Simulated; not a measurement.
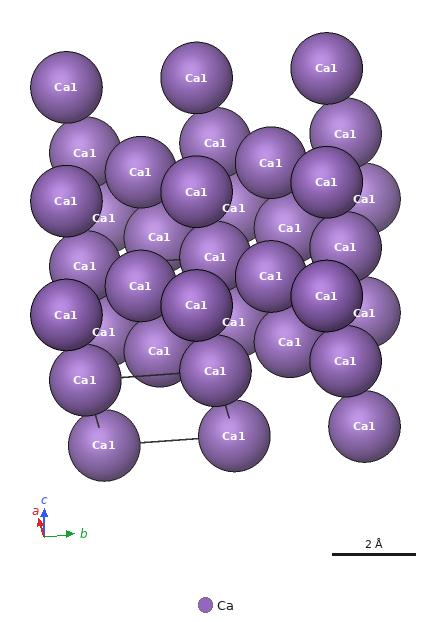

Fig. 1: The starting structure (spheres-only view of the cell 2 times as large as that of the calculation, set on its symmetry axes, repeated 2 × 2 × 2, seen at an oblique angle; atoms are numbered from 1 in the order of the input). An atom can appear more than once, as a periodic image.

## Ca: geometry relaxation

The run: geometry relaxation of Ca (Im-3m, 1 atom in the cell). Method and program: DFT, LDA, all-electron LAPW, scalar-relativistic, no spin polarisation.

It belongs to a series of runs on one base structure; here: bcc relaxed under pressure, LAPW. Figures and captions count atoms from 1; the log counts them from 0 in places.

### Output
```
The last accepted step is kept in [file] (removed where the run ends without a failure and the disk answers)
LAPW: plane waves up to 7.726 Å⁻¹, error target 5.0e-4 eV per atom; small_component_spin mean_spin; Ca in spheres of 1.336 Å, 16 of its electrons in bands, Dirac shells [] (how accurate: hamiltonian.pseudopotentials.lapw.basis_error, Limitations)
Engine: dft, aarch64-unknown-linux-gnu
Pseudopotentials: kind: all_electron
Pseudopotential: Ca, LAPW, valence charge 16, lapw/all_electron/scalar/gaussian/Ca, Koelling and Harmon's equation, gaussian nucleus
Functional definition: SPW92
  exchange = slater_x
  correlation = pw_c
Crystal: 1 atoms, lattice volume = 16.083 Å³
Basis set: ecut = 227.43513406030237 eV, 135 PW (Γ), exchange–correlation at level 2
Bands: 12, of which v1, the nominal top of the filled ones, is band 8 counted from 1 (7 counted from 0)
Symmetry: 48 space group operations
Space group: Im-3m (ITA 229), of the structure as read, at distance tolerance 2.5e-5 Å
k-points: 165 of 4913
Non-local potential: Ca, projectors of the file, none
Initial density: superposition of atomic densities (chi_scale 0.1, normalization cell)
Initial wavefunctions: plane waves of lowest kinetic energy (no species holds an atomic orbital)
Functional: x = slater, c = lda
iter 1 solved again at ethr=5.13e-5 eV; its pass at ethr=1.00e-1 eV (dr2=8.22e-3 eV) is discarded
SCF iter   1: F=—  HF=-18468.159069 eV  |F-HF|=—  |Δ(HF+E_count)|=         —  Δρ=1.03e-2  dr2=8.18e-3  ethr=5.13e-5  ⟨swp⟩=3.3  Hψ=13933  notcnv=0
preconditioner: auto → none  [metal: Δε(μ)=0.012 eV  Ē_g=20.314 eV  σ=0.080 eV  W_gap=0.04  n_scr=0 (ndim 8)  ℏωp=26.2 eV  f_vac=0.000  D(μ)=0.83/eV (n_scr^D=12)]
SCF iter   2: F=—  HF=-18468.157982 eV  |F-HF|=—  |Δ(HF+E_count)|=   1.09e-3  Δρ=5.24e-3  dr2=2.14e-3  ethr=5.11e-5  ⟨swp⟩=2.0  Hψ=5978  notcnv=0
iter 3 solved again at ethr=4.73e-8 eV; its pass at ethr=1.34e-5 eV (dr2=7.57e-6 eV) is discarded
SCF iter   3: F=—  HF=-18468.158211 eV  |F-HF|=—  |Δ(HF+E_count)|=   2.29e-4  Δρ=2.76e-4  dr2=7.57e-6  ethr=4.73e-8  ⟨swp⟩=2.5  Hψ=10066  notcnv=0
SCF iter   4: F=—  HF=-18468.158207 eV  |F-HF|=—  |Δ(HF+E_count)|=         —  Δρ=3.82e-5  dr2=1.07e-7  ethr=4.73e-8  ⟨swp⟩=2.0  Hψ=5978  notcnv=0
the basis was enlarged: its passes take 275.5 KiB over the memory plan, 1 of 1 planned eigensolver slots
SCF iter   5: F=-18468.158206 eV  HF=-18468.158206 eV  |F-HF|=9.13e-10  |Δ(HF+E_count)|=   3.97e-7  Δρ=4.97e-6  dr2=2.13e-9  ethr=6.69e-10  ⟨swp⟩=3.0  Hψ=6177  notcnv=0
SCF 1 converged in 5 iterations: F = -18468.158206 eV  dr2 = 2.13e-9
relax step   1: F+E_penalty+E_count = -18468.15820622 eV  Δ(F+E_penalty+E_count) = +0.000e0 eV  max|allowed force component| = 0.000e0 eV/Å  Δτ_max = 0.0000 Å  P = +54.969 GPa  Ω = 16.083 Å³  (5 SCF iters, accepted)
Crystal: 1 atoms, lattice volume = 16.077 Å³
Basis set: ecut = 227.4946088855454 eV, 135 PW (Γ), exchange–correlation at level 2
Initial density: handed on by an earlier stage of this run
Initial wavefunctions: those handed on with the density
iter 1 solved again at ethr=3.34e-11 eV; its pass at ethr=1.00e-1 eV (dr2=5.35e-9 eV) is discarded
SCF iter   1: F=—  HF=-18468.156041 eV  |F-HF|=—  |Δ(HF+E_count)|=         —  Δρ=5.49e-6  dr2=2.76e-9  ethr=3.34e-11  ⟨swp⟩=4.8  Hψ=11834  notcnv=0
preconditioner: auto → none  [metal: Δε(μ)=0.010 eV  Ē_g=20.322 eV  σ=0.080 eV  W_gap=0.03  n_scr=0 (ndim 8)  ℏωp=26.2 eV  f_vac=0.000  D(μ)=0.82/eV (n_scr^D=12)]
SCF iter   2: F=-18468.156041 eV  HF=-18468.156041 eV  |F-HF|=6.91e-10  |Δ(HF+E_count)|=   2.58e-9  Δρ=2.75e-6  dr2=5.69e-10  ethr=1.72e-11  ⟨swp⟩=2.2  Hψ=6014  notcnv=0
SCF 2 converged in 2 iterations: F = -18468.156041 eV  dr2 = 5.69e-10
relax step   2: F+E_penalty+E_count = -18468.15604150 eV  Δ(F+E_penalty+E_count) = +2.165e-3 eV  max|allowed force component| = 0.000e0 eV/Å  Δτ_max = 0.0000 Å  P = +55.019 GPa  Ω = 16.077 Å³  (2 SCF iters, accepted)
iter 1 solved again at ethr=3.56e-12 eV; its pass at ethr=1.00e-1 eV (dr2=5.69e-10 eV) is discarded
SCF iter   1: F=—  HF=-18468.156041 eV  |F-HF|=—  |Δ(HF+E_count)|=         —  Δρ=2.75e-6  dr2=5.70e-10  ethr=3.56e-12  ⟨swp⟩=3.0  Hψ=10007  notcnv=0
SCF iter   2: F=-18468.156041 eV  HF=-18468.156041 eV  |F-HF|=2.11e-10  |Δ(HF+E_count)|=   3.03e-9  Δρ=1.45e-6  dr2=1.53e-10  ethr=3.56e-12  ⟨swp⟩=2.0  Hψ=5977  notcnv=0
SCF 3 converged in 2 iterations: F = -18468.156041 eV  dr2 = 1.53e-10
relax step   3: F+E_penalty+E_count = -18468.15604150 eV  Δ(F+E_penalty+E_count) = -8.076e-10 eV  max|allowed force component| = 0.000e0 eV/Å  Δτ_max = 0.0000 Å  P = +55.019 GPa  Ω = 16.077 Å³  stress off target by 1.87e-2 GPa  SCF on the basis re-selected at this cell (its energy is not comparable with the rows above)  (2 SCF iters)
```

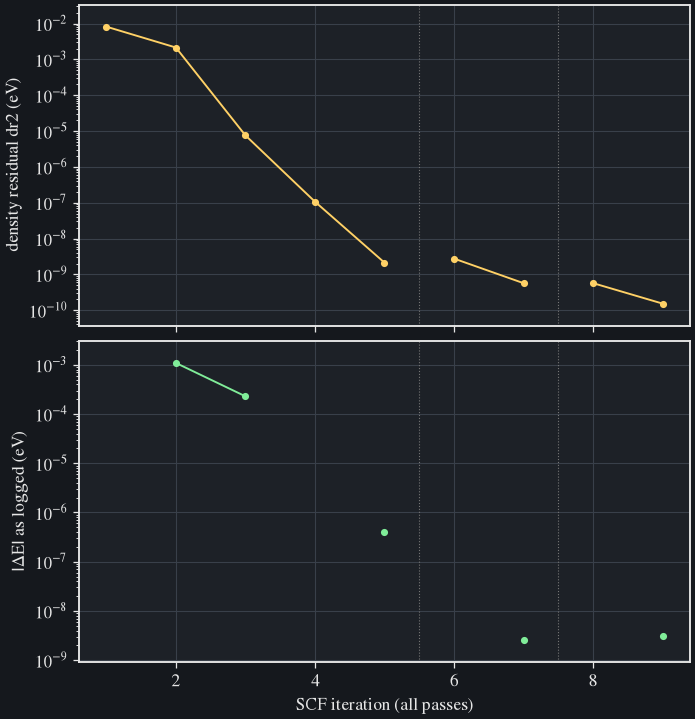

Fig. 2: Convergence of the self-consistent field: density residual dr2 and size of the energy change against the SCF iteration. The dotted lines part the SCF passes of the relaxation: geometry steps, rejected trials and re-solves on a re-selected basis. The passes take 5, 2 and 2 iterations.

```
basis re-selected at this cell: Δ(F+E_penalty+E_count) = -8.076e-10 eV, ΔP = +0.000 GPa vs the last step (what re-selecting the basis moved, after the strain that the cell walked since its last selection, with what the two solves' SCF thresholds leave and, on support functions, any second-order correction that the steps lacked; it is no measure of the basis error at this ecutwfc). This SCF's stress stands 1.87e-2 GPa from its target on what of the cell is left free (relax.cell.stress_tol is 3.00e-2 GPa) and its largest allowed force component is 0.00e0 eV/Å (relax.f_tol is 5.00e-3 eV/Å): within both
SCF converged after 2 iterations
Free energy (F): -18468.156041 eV
Harris-Foulkes:  -18468.156041 eV  (|F-HF|=2.11e-10)
Internal energy: -18468.139119 eV  (E = F + TS)
E sigma→0 (E₀):  -18468.147580 eV
Entropy (-TS):   -0.016923 eV (-16.923 meV/atom)
Fermi energy:    15.709808 eV
--- Per-component energies (eV) ---
  E_band       = -1917.888487
  E_kinetic    = 18616.617993
  E_xc         = -944.845838
  E_electrostatic = -36139.911273  (all electrons and nuclei)
  E_smearing   = -0.016923  (= −TS)
  E_closure    = 0.000000  (closes the sum)
  E_atoms      = -18468.106092  (free atoms, spherical and without spin; not in F)
  Σ components = -18468.156041   (vs F -18468.156041, Δ=0.00e0)
  Basis errors (estimates in eV, not in F): energy 2.0e-4 per atom: plane waves 1.9e-4 (1.0e-4 summed), levels above the bands 6.1e-34, relativity 4.7e-9, radial functions 1.0e-5, core shells 5.9e-7; eigenvalues (radial functions only) 3.9e-7; not estimated: angular momenta, meshes, grids; target (lapw.basis_error) 5.0e-4; muffin-tin radii Ca 1.336 Å
--- Forces (eV/Å), atoms counted from 1 ---
  atom   1  Ca     0.00000000     0.00000000     0.00000000
  max |Σ_I F_I| component: 3.29e-32 eV/Å
--- Stress (GPa, compression-positive) ---
       55.018713       0.000000       0.000000
        0.000000      55.018713      -0.000000
        0.000000      -0.000000      55.018713
  P = ⅓ Tr σ = 55.0187 GPa (550.187 kbar)
--- Band table (eV; the first three rows and the last of 165) ---
  k-point 0: bands = ["-310.9475", "-310.9475", "-310.9475", "-24.7299", "-4.4641", "-4.4641", "-4.4641", "11.6072", "19.0907", "19.0907", "19.0907", "21.8081"]
  k-point 1: bands = ["-310.9475", "-310.9475", "-310.9475", "-24.7076", "-4.5674", "-4.4911", "-4.4661", "11.7749", "18.9765", "19.0474", "19.2374", "21.6356"]
  k-point 2: bands = ["-310.9475", "-310.9475", "-310.9475", "-24.6428", "-4.8561", "-4.5676", "-4.4719", "12.2444", "18.6677", "18.8603", "19.6691", "21.3200"]
  k-point 164: bands = ["-310.9475", "-310.9475", "-310.9475", "-23.5823", "-6.1406", "-6.1178", "-6.1178", "13.5986", "13.6341", "24.0514", "24.0514", "24.3234"]
--- Relaxed structure (2 steps of the walk, 2 accepted, 1 SCFs on fresh bases) ---
  F+E_penalty+E_count = -18468.15604150 eV   max|allowed force component| = 0.000e0 eV/Å   (the final SCF, on the basis selected at the relaxed cell)
  cell:  # Å, volume = 16.0770 Å³
    - [-1.5899427908896275, 1.5899427908896275, 1.5899427908896275]
    - [1.5899427908896275, -1.5899427908896275, 1.5899427908896275]
    - [1.5899427908896275, 1.5899427908896275, -1.5899427908896275]
  atoms:
    - { symbol: Ca, position: [0.0, 0.0, 0.0] }
```

### Trajectory as extended XYZ (Å, eV, eV/Å), 3 frames, from step=1 to step=3
```
1
Lattice="-1.5902 1.5902 1.5902 1.5902 -1.5902 1.5902 1.5902 1.5902 -1.5902" Properties=species:S:1:pos:R:3:forces:R:3 step=1 energy=-18468.15821 pressure_GPa=54.97
Ca    0.0000    0.0000    0.0000    0.0000   0.0000   0.0000
1
Lattice="-1.5899 1.5899 1.5899 1.5899 -1.5899 1.5899 1.5899 1.5899 -1.5899" Properties=species:S:1:pos:R:3:forces:R:3 step=2 energy=-18468.15604 pressure_GPa=55.02
Ca    0.0000    0.0000    0.0000    0.0000   0.0000   0.0000
1
Lattice="-1.5899 1.5899 1.5899 1.5899 -1.5899 1.5899 1.5899 1.5899 -1.5899" Properties=species:S:1:pos:R:3:forces:R:3 step=3 energy=-18468.15604 pressure_GPa=55.02
Ca    0.0000    0.0000    0.0000    0.0000   0.0000   0.0000
```

This output came from the following input.

### Input
```yaml
crystal:
  lattice:
    - [-1.5901506642, 1.5901506642, 1.5901506642]
    - [1.5901506642, -1.5901506642, 1.5901506642]
    - [1.5901506642, 1.5901506642, -1.5901506642]
  atoms:
    - { symbol: Ca, position: [0.0, 0.0, 0.0] }
kpoints:
  mp_grid: { grid: [17, 17, 17] }
scf:
  occupations: { method: fermi_dirac, width: 0.08 }
hamiltonian:
  xc: lda
  pseudopotentials: { kind: all_electron, lapw: { basis_error: 0.0005 } }
output:
  forces: true
  stress: true
  eigenvalues: true
relax:
  f_tol: 0.005
  max_steps: 12
  cell: { p_target: 55.0, stress_tol: 0.03 }
```

Run as:
```bash
dft run input.yaml --threads 1 --pin off --max-ram 3584MiB --backend cpu --events-out ev --progress --plain --runs-dir out
```

### Summary

- outcome: converged
- space group (tolerance 0.01 Å): Im-3m (229)
- electrons in bands: 16
- free energy: −18468.1560 eV
- Fermi energy: 15.710 eV
- pressure: 55.02 GPa
- final volume: 16.08 Å³
- largest force (length of the vector) at the end: under 0.001 eV/Å
- final cell: a = 2.754 Å, b = 2.754 Å, c = 2.754 Å, α = 109.47°, β = 109.47°, γ = 109.47°
- hardware: 1 thread of Arm Neoverse V1, 24 GiB of memory available, shared host
- wall time: 15 s
- peak memory: 0.3 GiB

The cell was relaxed to the target pressure of the input; what is minimised is then the enthalpy E + pV.
